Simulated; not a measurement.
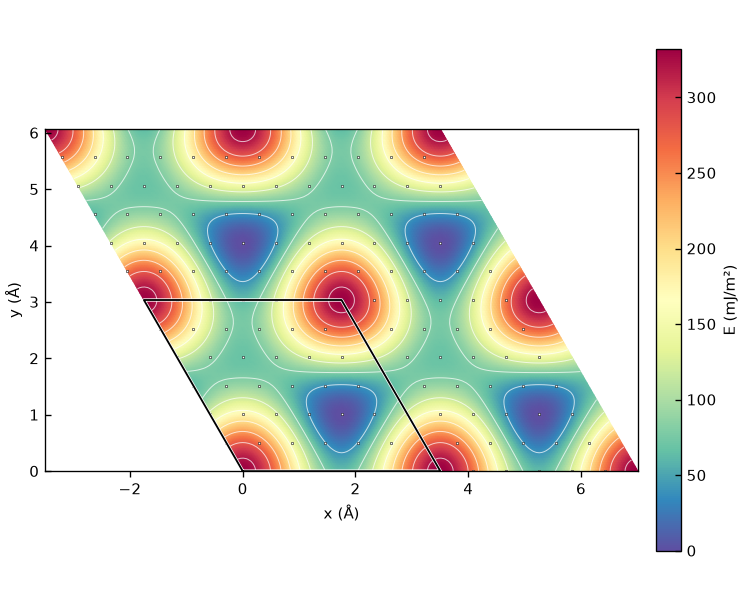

A bilayer of two Te₂Mo sheets of the 1H type, the upper one turned by 180 degrees about the normal (6 atoms in the cell). The upper layer of a bilayer is slid over the lower one; relaxed at each slide: nothing; the origin of the map has Te6 above Te2; the distance between the facing planes is held at 3.48 Å. Places are given modulo a cell vector. The map is drawn in real space over the plane of the slide. Grid: 6 × 6 points; 10 points were computed and 26 follow by symmetry. Energies: mJ/m², counted from the lowest grid point. At a held distance the lowest stacking need not be the one that binds best once the distance relaxes. These are results of DFT PBE+D3(BJ), scalar-relativistic, plane waves, PAW, not measurements. Settings: cutoff 420 eV, k-mesh 9×9×1, gaussian smearing 0.05 eV, no spin polarisation.

The picture shows a smooth colour map with a few white contour lines, dots at the grid points, the outline of one cell of the 2 × 2 shown. Between grid points the surface is interpolated.

The lowest grid point is at (4/6, 2/6) of the cell vectors. The highest grid point, (0/6, 0/6) of the cell vectors, lies 332 mJ/m² above the lowest. Facing atoms of the upper layer at the lowest point: Te above Mo of a deeper plane, the Mo behind them above Te; at the highest: Te above Te.

The scan is repeated with relaxation at each point (the heights of all atoms); all else is set up alike. 

**How does the landscape change?**

The lowest place stays at (4/6, 2/6) of the cell vectors. The span from the lowest to the highest grid point shrinks from 332 to 228 mJ/m². In the new map: facing atoms of the upper layer at the lowest point: Te above Mo of a deeper plane, the Mo behind them above Te; at the highest: Te above Te. The relaxed distance between the facing planes is 3.22 Å at the lowest and 3.96 Å at the highest point.

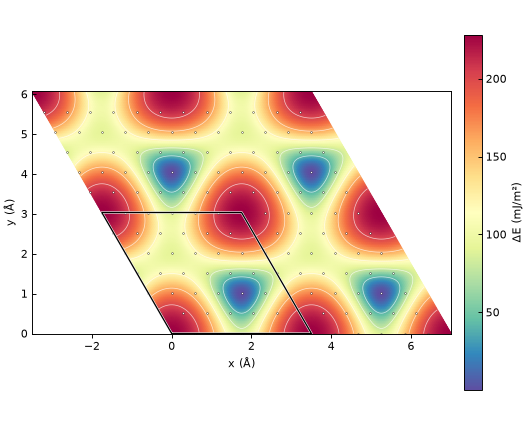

The map after the change, on a colour scale of its own. The picture shows a smooth colour map with a few white contour lines, dots at the grid points, the outline of one cell of the 2 × 2 shown. Between grid points the surface is interpolated.

PAW datasets: the set soft_1.

Time and hardware: of two timed runs behind this (inputs of 6 atoms), the shorter took 9.9 min of wall time and the longer 51 min, on one thread of Arm Neoverse V1. Launch command: `dft run input.yaml --threads 1 --pin off --max-ram 3072MiB --backend cpu --events-out ev --progress --plain --runs-dir out`. The hosts were shared with other jobs. The program was a development build.
